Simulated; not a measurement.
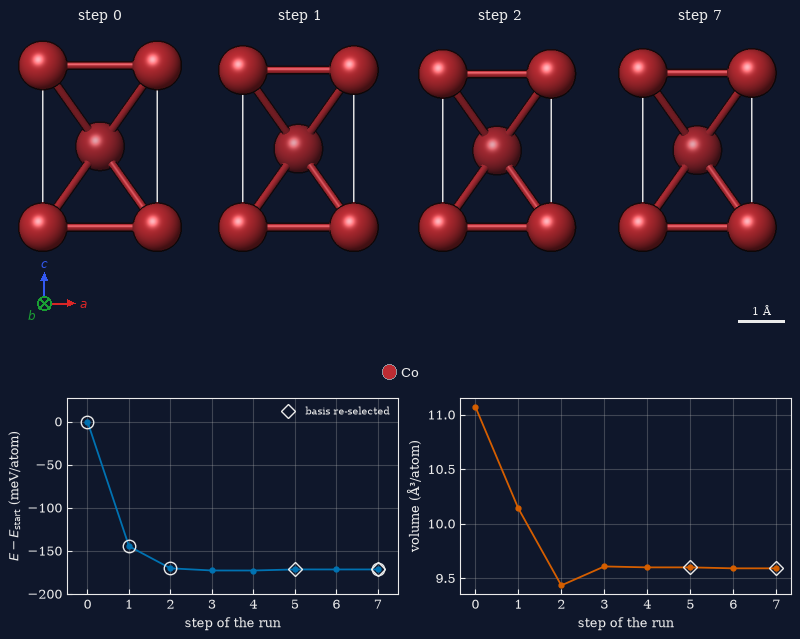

Frames of a relaxation of a crystal of Co (a generated structure, set up in Fm-3m), marked on the history of the run. A ball-and-stick model of the cell of the calculation, seen along the b axis.

Phase: fcc.

Level of theory: DFT, LDA (PW92), plane waves (420 eV) with PAW, scalar-relativistic.

The input:
```yaml
crystal:
  lattice:
    - [2.5018880127, 0.0, 0.0]
    - [0.0, 2.5018880127, 0.0]
    - [0.0, 0.0, 3.5382039592]
  atoms:
    - { symbol: Co, position: [0.0, 0.0, 0.0], spin: 1.7 }
    - { symbol: Co, position: [0.5, 0.5, 0.5], spin: -1.7 }
hamiltonian:
  xc: lda
  pseudopotentials:
    kind: paw
    paw:
      Co: "pseudopotentials/Co.paw"
basis:
  ecutwfc: 420
  fft_grid_basis: typed
kpoints:
  mp_grid: { grid: [12, 12, 9], shift: [0, 0, 0] }
magnetization:
  spin_polarized: true
scf:
  occupations: { method: fermi_dirac, width: 0.05 }
relax:
  max_steps: 60
  f_tol: 0.01
  cell: {}
output:
  write_density: true
  write_potential: true
  elf: true
  volumetric_format: npy
```

### What happens along the run?

Over 5 accepted moves (7 points after the start) the energy falls by 172 meV per atom. All forces vanish by symmetry, so only the cell relaxes. The pressure goes from −32.28 to 0.00 GPa. At 2 points the geometry stayed and the basis and grid were re-selected for the new cell (energy shift of 1.2 meV per atom at most each time). No atom moves by more than 0.005 Å relative to the cell. The volume changes by −13.4 %, with a = b 2.502 → 2.385 Å (−4.7 %), c 3.538 → 3.372 Å (−4.7 %). Some distances before and after: Co1–Co2 2.502 → 2.385 Å, Co1–Co1 2.502 → 2.385 Å. The space group stays Fm-3m (No. 225). The program noted that a PAW file was made for another functional than the run's, and that the starting moments weren't kept. Energy changes below include the shifts from bases selected anew. From step 0 to 1: volume −8.4 %, energy −145 meV per atom. From step 1 to 2: volume −7.0 %, energy −25.6 meV per atom. From step 2 to 7: volume +1.7 %, energy −1.3 meV per atom.

| step | E − E(0), meV/atom | pressure, GPa | volume, Å³/atom | note |
| --- | --- | --- | --- | --- |
| 0 | 0.00 | -32.28 | 11.074 |  |
| 1 | -144.64 | -15.20 | 10.140 |  |
| 2 | -170.28 | 5.70 | 9.434 |  |
| 3 | -172.79 | -0.28 | 9.608 |  |
| 4 | -172.82 | 0.00 | 9.599 |  |
| 5 | -171.58 | -0.29 | 9.599 | same geometry, new basis |
| 6 | -171.60 | 0.00 | 9.590 |  |
| 7 | -171.59 | 0.00 | 9.590 | same geometry, new basis |

Cost: the run behind this (2 atoms in its input) took 21 s (wall time) on 2 threads of Arm Neoverse V2. The host was shared, and the program was a development build.
